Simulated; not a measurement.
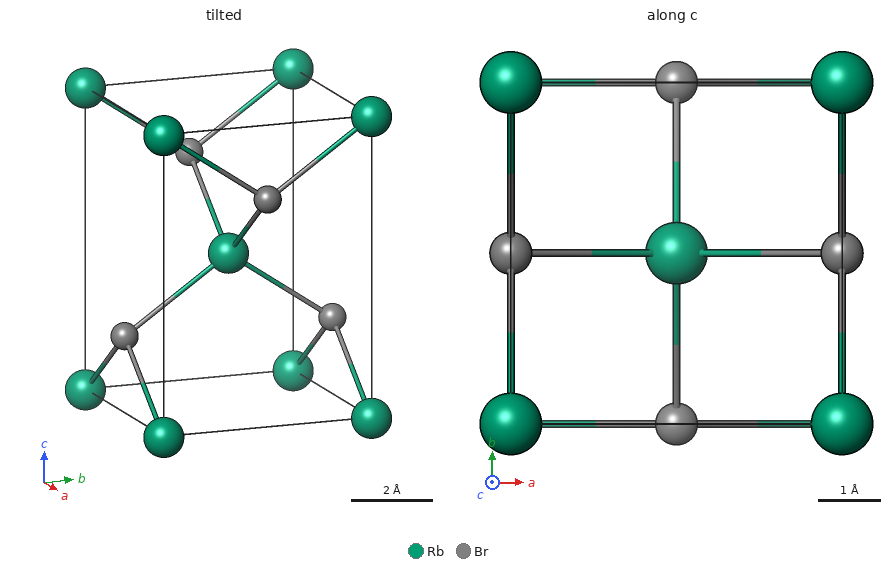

Drawn in the ball-and-stick manner and seen slightly off an axis and along the c axis. The parallelepiped is the conventional unit cell.

RbBr, space group Imm2 (No. 44), a = 5.389 Å, b = 5.555 Å, c = 7.739 Å, α = 90.00°, β = 90.00°, γ = 90.00°. Provenance: a structure type filled with these elements by a generator (whether the compound takes this form wasn't checked). The cell was then strained or its atoms displaced on purpose. It was run through an electronic-structure code as a DFT input.

This one geometry was computed with an electronic-structure code (DFT, plane waves, PAW) at three levels of theory: HSE06, PBE and r2SCAN. It was relaxed with r2SCAN and then strained.

### How does the band gap change with the level of theory?

PBE: a gap of 4.06 eV, indirect; r2SCAN: a gap of 4.63 eV, indirect; HSE06: a gap of 5.16 eV, indirect.

### Collect the results in a table.

| level | cutoff (eV) | k-mesh of the run's cell | gap (eV) | pressure (GPa) |
| --- | --- | --- | --- | --- |
| HSE06 | 420 | 4×4×4 | 5.16 | 0.1 |
| PBE | 420 | 6×6×6 | 4.06 | 0.2 |
| r2SCAN | 500 | 6×6×6 | 4.63 | 0.0 |

Gaps are taken on the k-mesh, the band path or extra points of each run.

Wall time of the runs with 2 atoms in the input: PBE single point, 2.3 s; r2SCAN single point, 6 s; HSE06 single point, 30 s. They ran on 4 threads (processor not recorded). This isn't a like-for-like benchmark. The program was a development build.
